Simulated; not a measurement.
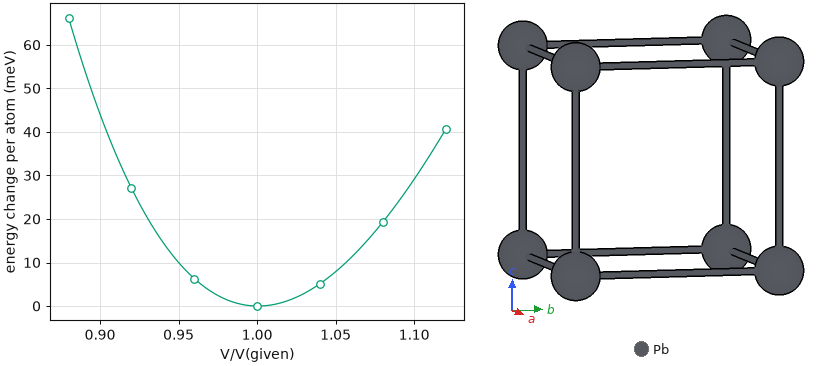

The plot gives the computed energy change per atom against V/V(given) for Pb, space group Pm-3m (No. 221). The conventional cell is drawn beside the plot.

The given structure:
```cif
data_structure
_symmetry_space_group_name_H-M 'P 1'
_symmetry_Int_Tables_number 1
_cell_length_a 3.2848
_cell_length_b 3.2848
_cell_length_c 3.2848
_cell_angle_alpha 90.000
_cell_angle_beta 90.000
_cell_angle_gamma 90.000
_cell_volume 35.44
loop_
_atom_site_label
_atom_site_type_symbol
_atom_site_fract_x
_atom_site_fract_y
_atom_site_fract_z
_atom_site_occupancy
Pb1 Pb 0.00000 0.00000 0.00000 1
```

Computed with an electronic-structure code: plane-wave DFT, scalar-relativistic PAW made under PBE with cores redone for the functional, no dispersion; the given relaxed cell is scaled uniformly, energy at zero smearing counts from the unscaled cell, pressure at the given Fermi-Dirac smearing is positive in compression. Level: revPBE, no spin polarisation.

wave cutoff 420 eV; smearing width 0.1 eV; k mesh 11×11×11.

V(given) is 35.44 Å³/atom.

This calculation gives: equilibrium volume 35.46 Å³/atom and bulk modulus 32.1 GPa.

Now the level changes from revPBE to LDA, each curve being scaled from that level's own relaxed cell. Predict the effect.

The equilibrium volume falls from 35.46 to 31.19 Å³/atom (−12 %) and the bulk modulus rises from 32.1 to 47.4 GPa (+48 %). As usual, the local density approximation binds more tightly than this gradient-corrected functional.

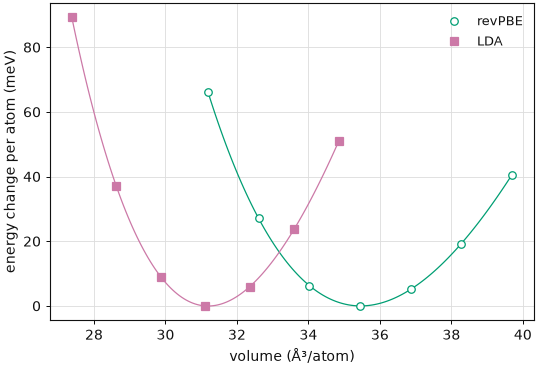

The two results together.

V0 and the bulk modulus come from third-order Birch–Murnaghan fits.

Cost: 14 timed runs behind this needed 0.61 to 1.2 s of wall time each (median 0.78 s), on 2 threads of Arm Neoverse V1 or Arm Neoverse V2. The hosts were shared with other jobs. The program was a development build.
